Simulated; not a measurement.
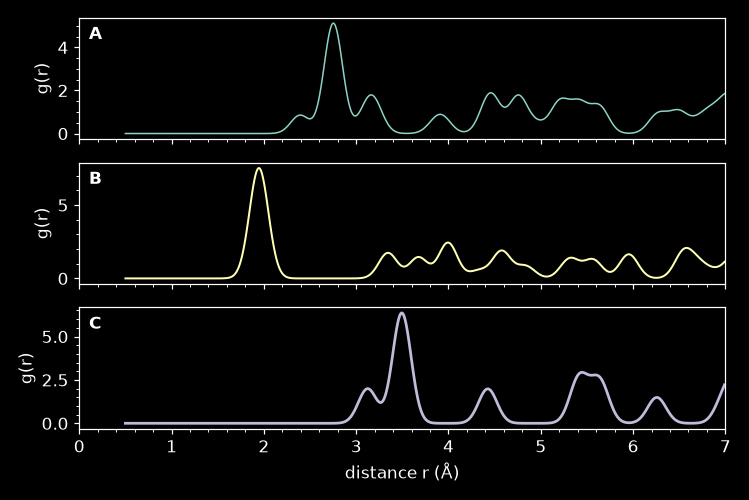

Partial pair correlation functions g(r) computed from the static structure of IrO₂, each distance broadened by a Gaussian of σ = 0.10 Å. Basis of the simulation: coordinates from a relaxation (final pressure about 5 GPa) with DFT, PAW plane waves, lda+U, spin-orbit; the starting structure was generated, so it need not be a known form of this composition.

```
Ir O
1.0
     4.42612    0.00000    0.00000
     0.00000    4.42612    0.00000
     0.00000    0.00000    3.12813
Ir O
2 4
Direct
  0.00000 0.00000 0.00000
  0.50000 0.50000 0.50000
  0.30855 0.30855 0.00000
  0.69145 0.69145 0.00000
  0.80855 0.19145 0.50000
  0.19145 0.80855 0.50000
```

The panels are unlabelled. Name the pair for each.

panel A is O–O (first distance 2.40 Å); panel B is Ir–O (first distance 1.93 Å); panel C is Ir–Ir (first distance 3.13 Å).

Tabulate the first and second shells, merging distances less than 0.12 Å apart and averaging over sites.

| pair | first shell (Å) | neighbours in it | second shell (Å) | neighbours in the second |
| --- | --- | --- | --- | --- |
| O–O | 2.40 | 1 O per O | 2.76 | 8 |
| Ir–O | 1.93–1.97 | 6 O per Ir | 3.35 | 4 |
| Ir–Ir | 3.13 | 2 Ir per Ir | 3.50 | 8 |

Timing: the run behind this (6 atoms in its input) needed 2.6 min of wall time on 2 threads (processor not recorded). The command was `dft run input.yaml --threads 2 --pin off --max-ram 2560MiB --backend cpu --events-out ev --progress --plain --runs-dir out`. The program was a development build.
